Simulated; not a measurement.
# Two runs on MoWSe4

System: MoWSe4 (12 atoms in the cell).
Method of run A: DFT PBE+D3(BJ), scalar-relativistic, plane waves, PAW, no spin polarisation.

The structure was built on a prototype by a generator; it need not be a known phase. Text and figures count atoms from 1; the logs count them from 0 in places.

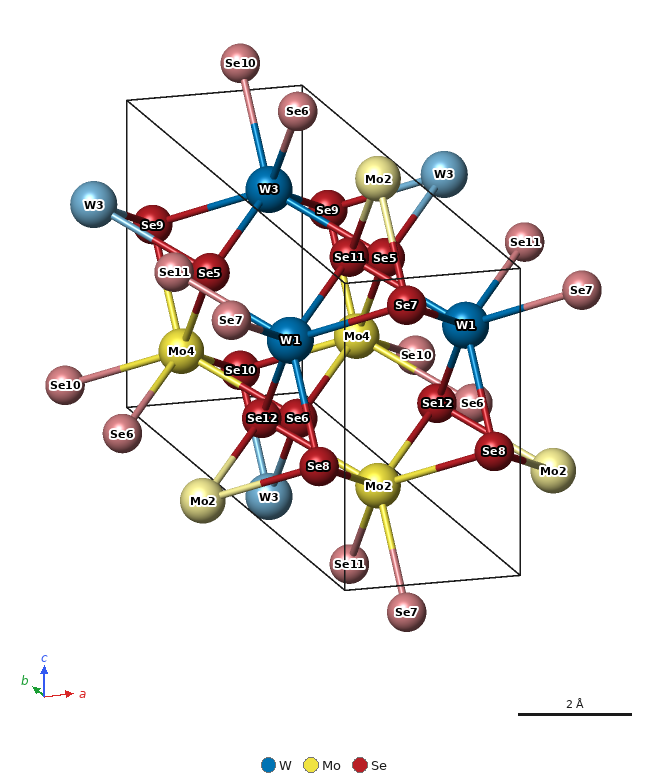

Fig. 1: The input geometry (ball-and-stick view of the cell of the calculation, set on other vectors, seen slightly off an axis; neighbours outside the cell are drawn fainter; atoms are numbered from 1 in the order of the input). Near neighbours in the crystal (not all of them lie inside the picture): W has 6 Se at 2.53 Å; Mo has 6 Se at 2.53 Å; Se has 1 Mo at 2.53 Å and 2 W at 2.53 Å; Se has 2 Mo at 2.53 Å and 1 W at 2.53 Å.

**Input, run A**
```yaml
crystal:
  lattice:
    - [3.2788873956, 0.0, 0.0]
    - [-3.2788873956, 5.6797859194, 0.0]
    - [0.0, 0.0, 12.7584321132]
  atoms:
    - { symbol: W, position: [0.3343217016, 0.3343217016, 0.25] }
    - { symbol: Mo, position: [0.33234343, 0.83234343, 0.25] }
    - { symbol: W, position: [0.6656782984, 0.1656782984, 0.75] }
    - { symbol: Mo, position: [0.66765657, 0.66765657, 0.75] }
    - { symbol: Se, position: [0.3337719233, 0.3337719233, 0.6185133175] }
    - { symbol: Se, position: [0.3330345403, 0.8330345403, 0.6183763478] }
    - { symbol: Se, position: [0.6662280767, 0.1662280767, 0.1185133175] }
    - { symbol: Se, position: [0.6669654597, 0.6669654597, 0.1183763478] }
    - { symbol: Se, position: [0.3337719233, 0.3337719233, 0.8814866825] }
    - { symbol: Se, position: [0.3330345403, 0.8330345403, 0.8816236522] }
    - { symbol: Se, position: [0.6662280767, 0.1662280767, 0.3814866825] }
    - { symbol: Se, position: [0.6669654597, 0.6669654597, 0.3816236522] }
basis:
  ecutwfc: 420
kpoints:
  mp_grid: { grid: [10, 10, 2] }
  band_path: { path: [VBM, CBM], npoints: 2 }
hamiltonian:
  xc: pbe
  dispersion: d3bj
scf:
  occupations: { method: gaussian, width: 0.02 }
output:
  forces: true
  stress: true
  eigenvalues: true
```

Launched with:
```bash
dft run input.yaml --threads 4 --pin off --max-ram 10240MiB --backend cpu --events-out ev --progress --plain --runs-dir out
```

Hardware: 4 threads of Intel Xeon @ 2.70GHz, 189 GiB of memory available, shared host.

**Output, shortened to warnings, some set-up lines, iterations and results (run A)**
```
Basis set: ecut = 420 eV, 4631 PW (Γ), exchange–correlation on 48×90×180 points (8 copies of the dense FFT grid, shifted against one another)
Symmetry: 8 space group operations
k-points: 72 of 200
Initial density: superposition of atomic densities (neutral atoms: chi_scale 0, normalization atom), corrected by the library's trained network
[...]
SCF iter   1: F=—  HF=-74447.183727 eV  |F-HF|=—  |Δ(HF+E_count)|=         —  Δρ=5.19e-3  dr2=5.13e-2  ethr=1.77e-3  ⟨swp⟩=6.1  Hψ=27190  notcnv=0  defer=156
SCF iter   2: F=—  HF=-74447.199257 eV  |F-HF|=—  |Δ(HF+E_count)|=   1.55e-2  Δρ=3.19e-3  dr2=2.06e-2  ethr=2.79e-5  ⟨swp⟩=2.0  Hψ=11622  notcnv=0  defer=901
SCF iter   3: F=—  HF=-74447.201746 eV  |F-HF|=—  |Δ(HF+E_count)|=   2.49e-3  Δρ=1.97e-3  dr2=4.12e-3  ethr=1.12e-5  ⟨swp⟩=2.0  Hψ=9249  notcnv=0  defer=901
SCF iter   4: F=—  HF=-74447.205220 eV  |F-HF|=—  |Δ(HF+E_count)|=   3.47e-3  Δρ=7.14e-4  dr2=8.08e-4  ethr=2.24e-6  ⟨swp⟩=2.0  Hψ=9173  notcnv=0  defer=901
SCF iter   5: F=—  HF=-74447.205661 eV  |F-HF|=—  |Δ(HF+E_count)|=   4.41e-4  Δρ=1.42e-4  dr2=3.14e-5  ethr=4.39e-7  ⟨swp⟩=2.0  Hψ=9107  notcnv=0  defer=901
SCF iter   6: F=—  HF=-74447.205702 eV  |F-HF|=—  |Δ(HF+E_count)|=   4.07e-5  Δρ=3.08e-5  dr2=2.72e-6  ethr=1.71e-8  ⟨swp⟩=2.0  Hψ=10240  notcnv=0  defer=901
SCF iter   7: F=—  HF=-74447.205704 eV  |F-HF|=—  |Δ(HF+E_count)|=   1.82e-6  Δρ=7.03e-6  dr2=1.67e-7  ethr=1.48e-9  ⟨swp⟩=2.0  Hψ=13152  notcnv=0  defer=901
SCF iter   8: F=-74447.205704 eV  HF=-74447.205704 eV  |F-HF|=6.48e-9  |Δ(HF+E_count)|=   5.36e-8  Δρ=2.84e-6  dr2=2.34e-8  ethr=5.43e-11  ⟨swp⟩=9.7  Hψ=35182  notcnv=0
SCF 1 converged in 8 iterations: F = -74447.205704 eV  dr2 = 2.34e-8
NSCF: frozen V_eff on 64 k-points
NSCF: frozen V_eff on 64 k-points
NSCF: frozen V_eff on 64 k-points
NSCF: frozen V_eff on 64 k-points
NSCF: frozen V_eff on 4 k-points
NSCF: frozen V_eff on 29 k-points
NSCF: frozen V_eff on 13 k-points
NSCF: frozen V_eff on 29 k-points
NSCF: frozen V_eff on 17 k-points
NSCF: frozen V_eff on 6 k-points
NSCF: frozen V_eff on 17 k-points
NSCF: frozen V_eff on 7 k-points
NSCF: frozen V_eff on 17 k-points
NSCF: frozen V_eff on 5 k-points
NSCF: frozen V_eff on 17 k-points
NSCF: frozen V_eff on 3 k-points
SCF converged after 8 iterations
Free energy (F): -74447.205704 eV
Harris-Foulkes:  -74447.205704 eV  (|F-HF|=6.48e-9)
Internal energy: -74447.205704 eV  (E = F + TS)
E sigma→0 (E₀):  -74447.205704 eV
Fermi energy:    13.475094 eV
--- Per-component energies (eV) ---
  E_band       = -3243.046621
  E_kinetic    = 2740.614473
  E_local      = -22544.918033  (includes V_loc(G=0)·N_el)
  E_nonlocal   = -4475.392026
  E_hartree    = 10777.167911
  E_xc         = -1740.122007
  E_vxc        = -1728.827883  (∫ρ·V_xc dr)
  E_paw        = -38819.402197  (= ΣΔE_a)
  E_vpaw       = 1211.150669  (= ΣTr[D̂ρ^β])
  E_aug_tail   = -0.004775  (compensation charges beyond the density's cutoff)
  E_ewald      = -20379.422579
  E_disp       = -5.726469  (pairwise vdW)
  E_smearing   = -0.000000  (= −TS)
  E_closure    = 0.000000  (closes the sum)
  Σ components = -74447.205704   (vs F -74447.205704, Δ=0.00e0)
--- Forces (eV/Å), atoms counted from 1 ---
  atom   1  W      0.00000000    -0.00015436    -0.00000000
  atom   2  Mo     0.00000000     0.00012229     0.00000000
  atom   3  W      0.00000000     0.00015436     0.00000000
  atom   4  Mo     0.00000000    -0.00012229    -0.00000000
  atom   5  Se     0.00000000     0.00001193    -0.00016884
  atom   6  Se     0.00000000     0.00001445     0.00014082
  atom   7  Se     0.00000000    -0.00001193    -0.00016884
  atom   8  Se     0.00000000    -0.00001445     0.00014082
  atom   9  Se     0.00000000     0.00001193     0.00016884
  atom  10  Se     0.00000000     0.00001445    -0.00014082
  atom  11  Se     0.00000000    -0.00001193     0.00016884
  atom  12  Se     0.00000000    -0.00001445    -0.00014082
  max |Σ_I F_I| component: 1.30e-18 eV/Å
--- Stress (GPa, compression-positive) ---
       -0.002173      -0.000000       0.000000
       -0.000000      -0.002660      -0.000000
        0.000000      -0.000000      -0.000552
  P = ⅓ Tr σ = -0.0018 GPa (-0.018 kbar)
```

For run B the input was changed thus:
```diff
-  mp_grid: { grid: [10, 10, 2] }
-  band_path: { path: [VBM, CBM], npoints: 2 }
+  mp_grid: { grid: [6, 6, 1] }
+  band_path: { path: [[0.0, 0.0, 0.0], [0.192708, 0.276042, 0.0]], npoints: 1 }
+  n_extra_bands: 9
```

What does this change do to the results?

The free energy of run B is 8.9 meV per atom higher, which comes mainly from the change of mesh; a solver setting shouldn't move a converged energy. The pressure goes from 0.00 to 0.21 GPa. The largest force goes from 0.000 to 0.043 eV/Å. The number of SCF iterations is the same. The irreducible k-points go from 72 to 16. On the same kind of shared host run B took about 0.1 times as long.

**Output, shortened to warnings, some set-up lines, iterations and results (run B)**
```
Basis set: ecut = 420 eV, 4631 PW (Γ), exchange–correlation on 48×90×180 points (8 copies of the dense FFT grid, shifted against one another)
Symmetry: 8 space group operations
k-points: 16 of 36
Initial density: superposition of atomic densities (neutral atoms: chi_scale 0, normalization atom), corrected by the library's trained network
[...]
SCF iter   1: F=—  HF=-74447.076940 eV  |F-HF|=—  |Δ(HF+E_count)|=         —  Δρ=5.28e-3  dr2=5.37e-2  ethr=1.77e-3  ⟨swp⟩=6.1  Hψ=5758  notcnv=0  defer=1
SCF iter   2: F=—  HF=-74447.091590 eV  |F-HF|=—  |Δ(HF+E_count)|=   1.47e-2  Δρ=3.14e-3  dr2=1.68e-2  ethr=2.92e-5  ⟨swp⟩=2.0  Hψ=2529  notcnv=0  defer=37
SCF iter   3: F=—  HF=-74447.094863 eV  |F-HF|=—  |Δ(HF+E_count)|=   3.27e-3  Δρ=1.91e-3  dr2=3.88e-3  ethr=9.12e-6  ⟨swp⟩=2.0  Hψ=2060  notcnv=0  defer=37
SCF iter   4: F=—  HF=-74447.097830 eV  |F-HF|=—  |Δ(HF+E_count)|=   2.97e-3  Δρ=8.51e-4  dr2=1.06e-3  ethr=2.11e-6  ⟨swp⟩=2.0  Hψ=2005  notcnv=0  defer=37
SCF iter   5: F=—  HF=-74447.098441 eV  |F-HF|=—  |Δ(HF+E_count)|=   6.11e-4  Δρ=1.91e-4  dr2=5.45e-5  ethr=5.76e-7  ⟨swp⟩=2.0  Hψ=2027  notcnv=0  defer=37
SCF iter   6: F=—  HF=-74447.098489 eV  |F-HF|=—  |Δ(HF+E_count)|=   4.75e-5  Δρ=3.39e-5  dr2=3.67e-6  ethr=2.96e-8  ⟨swp⟩=2.0  Hψ=2179  notcnv=0  defer=37
SCF iter   7: F=—  HF=-74447.098490 eV  |F-HF|=—  |Δ(HF+E_count)|=   1.59e-6  Δρ=8.73e-6  dr2=2.87e-7  ethr=2.00e-9  ⟨swp⟩=2.0  Hψ=2987  notcnv=0  defer=37
SCF iter   8: F=-74447.098490 eV  HF=-74447.098490 eV  |F-HF|=3.23e-8  |Δ(HF+E_count)|=   4.98e-9  Δρ=4.41e-6  dr2=6.87e-8  ethr=5.43e-11  ⟨swp⟩=8.5  Hψ=6988  notcnv=0
SCF 1 converged in 8 iterations: F = -74447.098490 eV  dr2 = 6.87e-8
NSCF: frozen V_eff on 2 k-points
SCF converged after 8 iterations
Free energy (F): -74447.098490 eV
Harris-Foulkes:  -74447.098490 eV  (|F-HF|=3.23e-8)
Internal energy: -74447.098490 eV  (E = F + TS)
E sigma→0 (E₀):  -74447.098490 eV
Fermi energy:    13.489207 eV
--- Per-component energies (eV) ---
  E_band       = -3241.587142
  E_kinetic    = 2741.210095
  E_local      = -22546.448939  (includes V_loc(G=0)·N_el)
  E_nonlocal   = -4475.594897
  E_hartree    = 10778.445147
  E_xc         = -1740.272010
  E_vxc        = -1729.015680  (∫ρ·V_xc dr)
  E_paw        = -38819.284064  (= ΣΔE_a)
  E_vpaw       = 1211.390360  (= ΣTr[D̂ρ^β])
  E_aug_tail   = -0.004775  (compensation charges beyond the density's cutoff)
  E_ewald      = -20379.422579
  E_disp       = -5.726469  (pairwise vdW)
  E_smearing   = -0.000000  (= −TS)
  E_closure    = -0.000000  (closes the sum)
  Σ components = -74447.098490   (vs F -74447.098490, Δ=0.00e0)
--- Forces (eV/Å), atoms counted from 1 ---
  atom   1  W      0.00000000    -0.00188156    -0.00000000
  atom   2  Mo     0.00000000    -0.00287801    -0.00000000
  atom   3  W      0.00000000     0.00188156     0.00000000
  atom   4  Mo     0.00000000     0.00287801     0.00000000
  atom   5  Se     0.00000000    -0.00004721     0.04164942
  atom   6  Se     0.00000000    -0.00230869     0.04272559
  atom   7  Se    -0.00000000     0.00004721     0.04164942
  atom   8  Se    -0.00000000     0.00230869     0.04272559
  atom   9  Se     0.00000000    -0.00004721    -0.04164942
  atom  10  Se     0.00000000    -0.00230869    -0.04272559
  atom  11  Se    -0.00000000     0.00004721    -0.04164942
  atom  12  Se    -0.00000000     0.00230869    -0.04272559
  max |Σ_I F_I| component: 6.94e-18 eV/Å
--- Stress (GPa, compression-positive) ---
        0.060365      -0.000000       0.000000
       -0.000000       0.008250       0.000000
        0.000000       0.000000       0.551886
  P = ⅓ Tr σ = 0.2068 GPa (2.068 kbar)
```

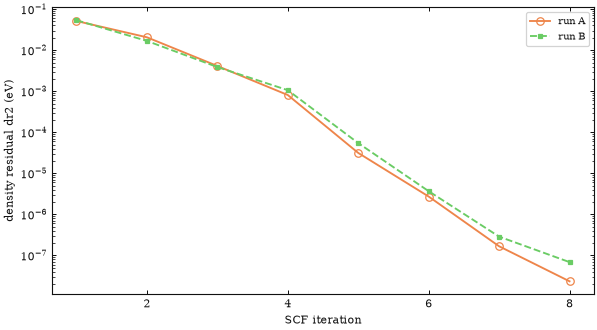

Fig. 2: Convergence of the two runs: density residual dr2 against the SCF iteration. Run A takes 8 iterations in all, and run B takes 8.

**The two runs side by side**

| quantity | run A | run B |
| --- | --- | --- |
| outcome | converged | converged |
| free energy per atom (eV) | −6203.9338 | −6203.9249 |
| gap on the mesh (eV) | 0.79 | 0.82 |
| pressure (GPa) | 0.00 | 0.21 |
| largest force (eV/Å) | 0.000 | 0.043 |
| SCF iterations | 8 | 8 |
| irreducible k-points | 72 | 16 |
| plane waves at Γ | 4631 | 4631 |
| wall time (shared host) | 1.8 min | 11 s |

For both runs: Spin–orbit coupling is left out, which matters for W.
